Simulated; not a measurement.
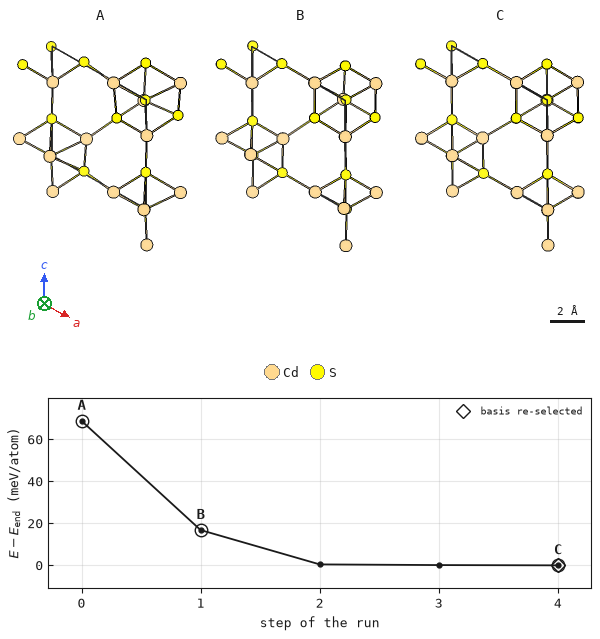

Frames of a relaxation of a crystal of CdS (a generated structure, set up in P1) (coarse preliminary run), marked on the history of the run. Style: ball-and-stick. Shown: the cell of the calculation, reduced to other axes, along the b axis. Lengths and directions refer to the drawn axes.

These are results of DFT PBE, scalar-relativistic, plane waves, PAW, not measurements. Set-up: plane-wave cutoff 420 eV; k-point mesh 2 × 2 × 2; occupations gaussian; smearing width 0.1 eV; no spin polarisation; cell and atoms relaxed; force threshold 0.025 eV/Å; at most 60 steps.

Q: What happens along the run?

A: After 3 accepted moves (4 points after the start) the energy has fallen by 68.9 meV per atom. Largest force component: 1.2 eV/Å at the start, 0.016 eV/Å at the end. The pressure goes from 1.55 to −0.04 GPa. The SCF was repeated once at an unchanged geometry on a basis and grid sized afresh for the cell, which shifted the energy by 0.1 meV per atom at most. The largest move relative to the cell is that of a Cd atom, 0.26 Å roughly along [−3 −1 0]. By element the largest moves are Cd 0.26 Å, S 0.15 Å. The drawn cell changes as follows: a 6.902 → 7.001 Å (+1.4 %), b 6.939 → 7.002 Å (+0.9 %), c 6.957 → 7.005 Å (+0.7 %), α 109.2° → 109.6°, β 109.2° → 109.5°, γ 109.6° → 109.4°; the volume changes by +2.5 %. Among the contacts that change: Cd–S 2.831 → 2.619 Å, Cd–S 2.414 → 2.617 Å, Cd–S 2.805 → 2.620 Å, Cd–S 2.303 → 2.465 Å. Bond angles that change, for instance: S–Cd–S 134.4° → 124.4°, Cd–S–Cd 98.2° → 89.0°, S–Cd–S 132.9° → 124.4°. The space group (tolerance 0.01 Å) goes from P1 (No. 1) to I-42m (No. 121). Energy changes below include the shifts from bases selected anew. From step 0 to 1: a Cd atom moves most (0.19 Å), volume −1.4 %, energy −52.0 meV per atom. From step 1 to 4: a Cd atom moves most (0.13 Å), volume +4.0 %, energy −16.8 meV per atom.

The PBE cell relaxation behind this (8 atoms in its input) took 34 s on one thread of Arm Neoverse V1, with a peak memory of 0.49 GiB. Command: `dft run input.yaml --threads 1 --pin off --max-ram 2560MiB --backend cpu --events-out ev --progress --plain --runs-dir out`. The host was shared with other jobs. The program was a development build.
